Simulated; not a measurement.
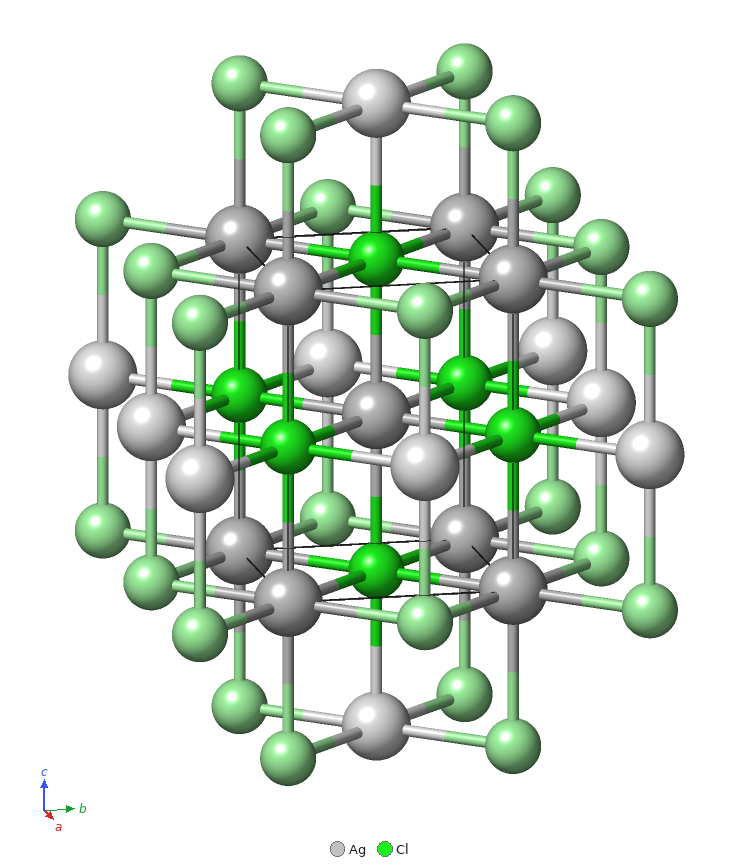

The image is a ball-and-stick drawing of a crystal, viewed slightly off an axis. The outline marks the conventional unit cell. Atoms of adjacent cells appear where they bond to atoms in the box, in fainter colours.

AgCl, space group Immm (No. 71), a = 3.856 Å, b = 3.987 Å, c = 5.546 Å, α = 90.00°, β = 90.00°, γ = 90.00°. The initial geometry was a structure type filled with these elements by a generator (whether the compound takes this form wasn't checked). The cell was then strained or its atoms displaced on purpose. A calculation with the program used it as input.

This one geometry was computed with an electronic-structure code (DFT, plane waves, PAW) at three levels of theory: PBE, r2SCAN and HSE06. It was relaxed with r2SCAN and then strained.

### Which level gives the highest pressure at this volume, and what does that say about its equilibrium volume?

Highest: PBE (1.6 GPa) and HSE06 (1.4 GPa), which points to the largest equilibrium volume. Lowest, with the smallest volume: r2SCAN (0.0 GPa). Levels within 0.5 GPa of each other can't be told apart.

### How does the band gap change with the level of theory?

PBE: a gap of 0.88 eV, indirect; r2SCAN: a gap of 1.44 eV, indirect; HSE06: a gap of 2.38 eV, indirect.

### Collect the results in a table.

| level | cutoff (eV) | k-mesh of the run's cell | gap (eV) | pressure (GPa) |
| --- | --- | --- | --- | --- |
| PBE | 420 | 8×8×8 | 0.88 | 1.6 |
| r2SCAN | 500 | 8×8×8 | 1.44 | 0.0 |
| HSE06 | 420 | 6×6×6 | 2.38 | 1.4 |

Gaps are taken on the k-mesh, the band path or extra points of each run.

Wall-clock times with 2 atoms in the input: PBE single point, 1.2 s; r2SCAN single point, 3.1 s; HSE06 single point, 36 s. They ran on 4 threads (processor not recorded). Each time covers all that its run computed. The program was a development build.
